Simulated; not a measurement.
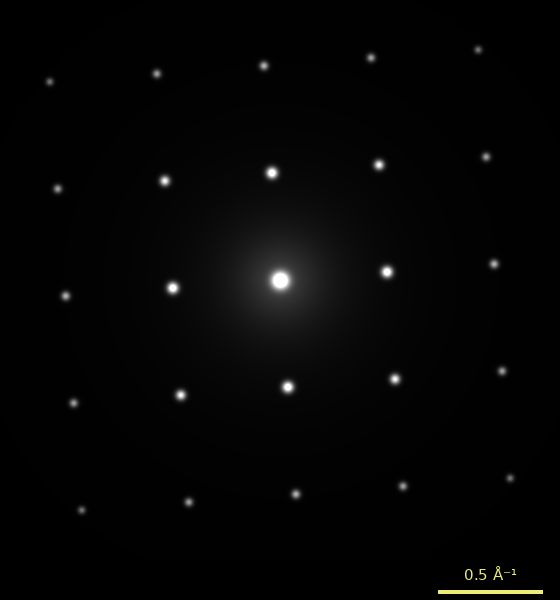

The pattern is a kinematic simulation for 200 kV electrons (no multiple scattering; isotropic B = 0.8 Å²).

It belongs to Rh, space group Fd-3m (No. 227), a = 5.46 Å. Structure: the geometry relaxed with DFT, r2SCAN, plane waves (500 eV) with PAW, scalar-relativistic; the starting structure was generated, so it need not be a known form of this composition.

> Measure the pattern against the scale bar and name the zone.

The spots form a square net with both shortest vectors at d = 1.93 Å, 90.0° apart. They index as 2 -2 0 and 2 2 0, so the zone axis is [001] (or an equivalent direction of <001>).

> Which reflections of this zone are missing, and why?

The lattice centring (F) removes all reflections that break h + k = 2n, h + l = 2n; a glide plane extinguishes reflections such as 2 -4 0, 2 4 0, 4 -2 0; a screw axis and a glide plane both extinguish reflections such as 0 2 0, 2 0 0, 0 6 0.

Run time: a run of the r2SCAN relaxation behind this (2 atoms in its input) took 54 s of wall time on 2 threads of Intel Xeon Platinum 8488C (Sapphire Rapids), with a peak memory of 0.55 GiB. The host was shared, and the program was a development build.
